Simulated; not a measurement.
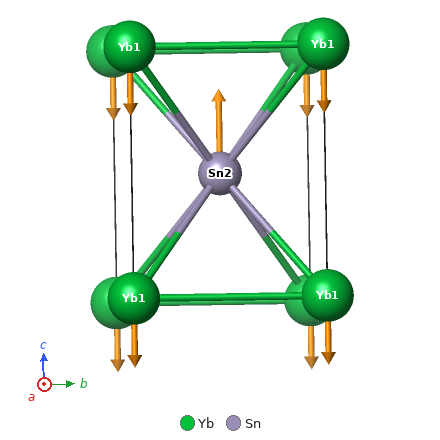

The system is YbSn (P4/mmm, No. 123; 2 atoms in the cell); the picture shows the reference structure; orange arrows give the pattern of the mode. The energy is mapped over a normal mode and a strain (zone-centre modes of the 2-atom cell of this scan) (x along [1 0 0], y along [0 1 0], z along [0 0 1] of the conventional cell). Coordinates scanned: (1) amplitude of mode 6 (133 cm⁻¹), largest displacement in the unstrained cell; (2) normal strain along z. Nothing is relaxed (the pattern is fixed in fractional coordinates). The scan uses an 11 × 7 grid; 42 points were computed and 35 follow by symmetry. Points are written as (first, second). Energies: meV per cell, counted from the lowest grid point. These are results of DFT PBEsol, scalar-relativistic, plane waves, PAW, not measurements. Settings: cutoff 420 eV, k-mesh 14×14×10 in the order of the run's cell vectors, gaussian smearing 0.15 eV, no spin polarisation.

Its coordinates:

```yaml
crystal:
  lattice:
    - [3.39880, 0.00000, 0.00000]
    - [0.00000, 3.39880, 0.00000]
    - [0.00000, 0.00000, 4.39898]
  atoms:
    - { symbol: Yb, position: [0.00000, 0.00000, 0.00000] }
    - { symbol: Sn, position: [0.50000, 0.50000, 0.50000] }
```

The input of one point:

```yaml
crystal:
  lattice:
    - [3.3987954699, 0.0, 0.0]
    - [0.0, 3.3987954699, 0.0]
    - [0.0, 0.0, 4.3989803339]
  atoms:
    - { symbol: Yb, position: [0.0, 0.0, 0.0] }
    - { symbol: Sn, position: [0.5, 0.5, 0.5] }
basis:
  ecutwfc: 420
kpoints:
  mp_grid: { grid: [14, 14, 10] }
hamiltonian:
  xc: pbesol
scf:
  occupations: { method: gaussian, width: 0.15 }
output:
  forces: true
  stress: true
  eigenvalues: true
  write_density: true
  write_potential: true
  elf: true
  volumetric_format: npy
```

Range: amplitude of mode 6 (133 cm⁻¹), largest displacement in the unstrained cell from −0.096 to 0.096 Å; normal strain along z from −7.00 to 7.00 %.

Question: What landscape does the calculation give?

Answer: The lowest grid point is at (0.000 Å, 0.00 %). It is the only kind of minimum in the scanned range. The highest grid point, (−0.096 Å, −7.00 %), lies 134 meV above the lowest.

| second ↓, first → | −0.096 | −0.077 | −0.058 | −0.038 | −0.019 | 0.000 | 0.019 | 0.038 | 0.058 | 0.077 | 0.096 |
| --- | --- | --- | --- | --- | --- | --- | --- | --- | --- | --- | --- |
| 7.00 | 128 | 110 | 96 | 86 | 79 | 77 | 79 | 86 | 96 | 110 | 128 |
| 4.67 | 91 | 71 | 56 | 45 | 39 | 37 | 39 | 45 | 56 | 71 | 91 |
| 2.33 | 68 | 47 | 31 | 19 | 12 | 10 | 12 | 19 | 31 | 47 | 68 |
| 0.00 | 59 | 38 | 22 | 10 | 2 | 0 | 2 | 10 | 22 | 38 | 59 |
| −2.33 | 67 | 45 | 29 | 17 | 9 | 7 | 9 | 17 | 29 | 45 | 67 |
| −4.67 | 92 | 70 | 53 | 41 | 34 | 31 | 34 | 41 | 53 | 70 | 92 |
| −7.00 | 134 | 112 | 95 | 83 | 76 | 73 | 76 | 83 | 95 | 112 | 134 |

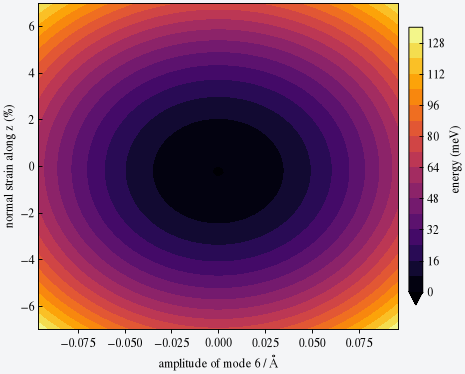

Drawn: filled contours. Between grid points the surface is interpolated.

Time for the 42 points that were run: 6.5 min on 2 threads of Intel(R) Xeon(R) CPU @ 2.60GHz (Ice Lake), on a shared host.
